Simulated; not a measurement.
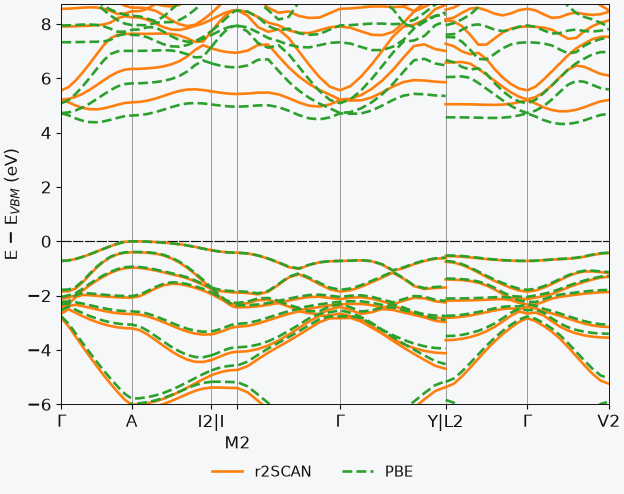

Band structures of BeH$_{2}$, space group C2, 12 atoms in the cell, by two methods on the same cell. Each is counted from its own valence-band top.

Question: What changes from one method to the other?

Answer: r2SCAN gives a gap of 4.78 eV along the path and PBE gives a gap of 4.32 eV along the path. Over the top 3 filled bands the two differ by 0.03 eV on average.

Settings. r2SCAN: DFT r2SCAN, scalar-relativistic, plane waves, PAW, no spin polarisation, 6×6×6 k mesh, 500 eV cutoff. PBE: DFT PBE, scalar-relativistic, plane waves, PAW, no spin polarisation, 6×6×6 k mesh, 420 eV cutoff, Gaussian smearing of 0.02 eV.

The structure is an invented one, so it need not be a known or stable phase.

Wall-clock times with 12 atoms in the input: PBE single point, 72 s; r2SCAN single point, 2.3 min. They ran on one thread of Arm Neoverse V2. This isn't a like-for-like benchmark. The hosts were shared with other jobs. The program was a development build.
